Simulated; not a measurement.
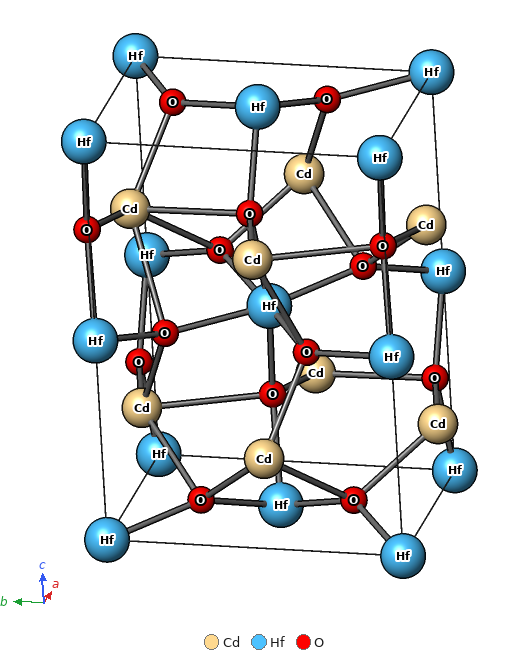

This ball-and-stick model is shown from a general direction. The wireframe shows the unit cell.

HfCdO₃, a = 5.52 Å, b = 5.76 Å, c = 7.98 Å, α = 86.74°, β = 90.00°, γ = 90.00°.

Results below were computed with DFT, PBEsol, plane waves, PAW; the settings were a 420 eV plane-wave basis, k-mesh 4×4×2, Fermi-Dirac smearing of 0.05 eV, no spin polarisation.

Is it conducting or gapped at this level?

Answer. A semiconductor at this level, with a gap of 2.46 eV, direct.

Origin of the cell: a structure type filled with these elements by a generator (whether the compound takes this form wasn't checked). What is shown is the relaxed result from DFT, PBEsol, plane waves, PAW.

A run of the PBEsol relaxation behind this (20 atoms in its input) took 4.6 min of wall time on one NVIDIA H100 GPU, with 2 threads of AMD EPYC 7R13 (Zen 3). The host was shared with other jobs. The program was a development build.
